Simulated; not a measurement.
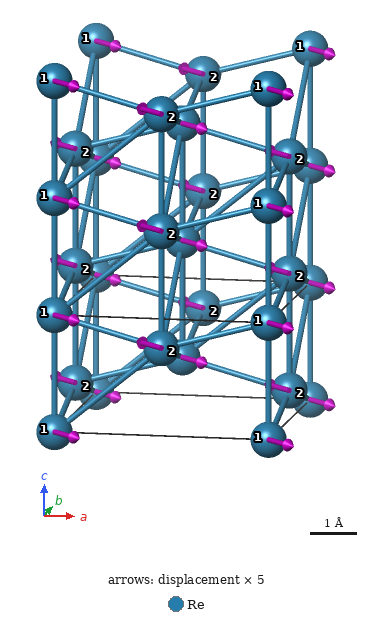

A relaxation of a crystal of Re (a generated structure, set up in I4_1/amd). The starting structure is drawn; purple arrows show the displacements (the part carried along by the change of the cell is left out), magnified 5 times.

The picture is a ball-and-stick view of the conventional cell (2 times the calculation's cell), repeated 1 × 1 × 3 with one cell outlined, seen slightly off an axis. Lengths and directions refer to the drawn axes.

Phase: beta-Sn type.

All numbers below come from DFT, RPBE, plane waves (420 eV) with PAW, scalar-relativistic.

The input:
```yaml
crystal:
  lattice:
    - [-2.4186077807, 2.4186077807, 1.3205598483]
    - [2.4186077807, -2.4186077807, 1.3205598483]
    - [2.4186077807, 2.4186077807, -1.3205598483]
  atoms:
    - { symbol: Re, position: [0.0, 0.0, 0.0] }
    - { symbol: Re, position: [0.75, 0.25, 0.5] }
hamiltonian:
  xc: rpbe
  pseudopotentials:
    kind: paw
    paw:
      Re: "pseudopotentials/Re.paw"
basis:
  ecutwfc: 420
  fft_grid_basis: typed
kpoints:
  mp_grid: { grid: [13, 13, 9], shift: [0, 0, 0] }
magnetization:
  spin_polarized: false
scf:
  occupations: { method: fermi_dirac, width: 0.1 }
relax:
  max_steps: 60
  f_tol: 0.01
  cell: {}
```

Describe the change and its energy.

Answer. After 23 accepted moves (27 points after the start) the energy has fallen by 1129 meV per atom. Largest force component: 0.0098 eV/Å at the start, 0.00032 eV/Å at the end. The pressure goes from 26.27 to 0.00 GPa. The line search rejected the trial step at point 15 of the run, counted from 0. The SCF was repeated 3 times at an unchanged geometry on a basis and grid sized afresh for the cell, which shifted the energy by 152 meV per atom at most. The largest moves relative to the cell, 0.20 Å, are those of Re1 and Re2. Re2 goes along [−1 1 0]. Cell: a = b 4.837 → 5.291 Å (+9.4 %), c 2.641 → 2.786 Å (+5.5 %), α 90.0° → 105.3°, β 90.0° → 105.3°, γ 90.0° → 54.3°. Volume −2.2 %. Near-neighbour distances that change, for instance: Re1–Re1 3.666 → 2.786 Å, Re1–Re2 3.126 → 2.764 Å, Re1–Re2 (another image) 2.507 → 2.765 Å, Re1–Re1 (another image) 2.641 → 2.786 Å. New near contacts form: Re1–Re1 (3.67 → 2.79 Å), Re2–Re2 (3.67 → 2.79 Å). The space group (tolerance 0.01 Å) goes from I4_1/amd (No. 141) to P6_3/mmc (No. 194).

The RPBE relaxation behind this (2 atoms in its input) took 58 s of wall time on 2 threads of AMD EPYC 9R45 (Zen 5). The host was shared, and the program was a development build.
